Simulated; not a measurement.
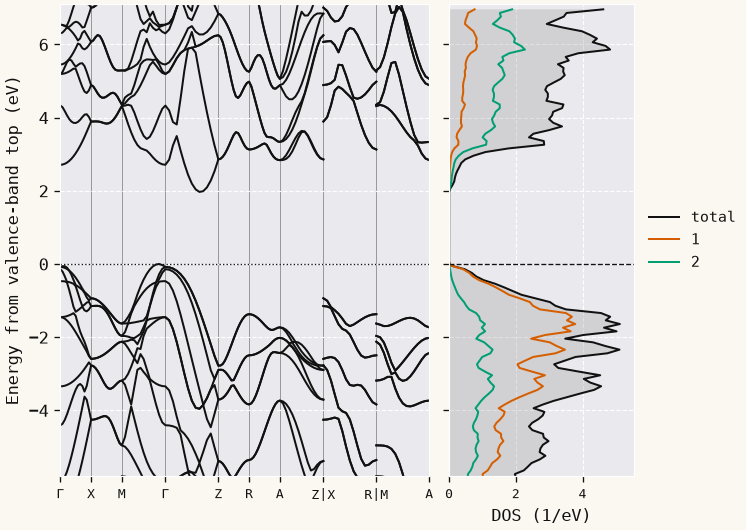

Band structure and density of states. Energies are counted from the top of the valence band. The partial curves are projected on Löwdin-orthogonalised atomic shells.

System: SiC, space group P4_2/mnm, 8 atoms in the cell; a = 5.32 Å, b = 5.32 Å, c = 3.09 Å, α = 90.00°, β = 90.00°, γ = 90.00°.

DFT LDA, scalar-relativistic, plane waves, PAW, no spin polarisation, 6×6×10 k mesh, 420 eV cutoff, Gaussian smearing of 0.02 eV.

Question: The numbered curves are projections. Which is which? The candidates: C 2p, Si 3p.

Answer: 1 is C 2p; 2 is Si 3p.

Question: Is there a gap? Give its size, its kind and where the band edges lie.

Answer: A semiconductor. The gap along this path is 1.97 eV and indirect, from the valence-band top between M and Γ to the conduction-band bottom between Γ and Z; the smallest direct gap is 2.75 eV, between M and Γ.

The structure is an invented one, so it need not be a known or stable phase. The cell is at −7 GPa in this functional.

Time and hardware: the LDA single point behind this (8 atoms in its input) needed 94 s on one thread of Arm Neoverse V2, with a peak memory of 0.47 GiB. The host was shared, so the time is rough. The program was a development build.
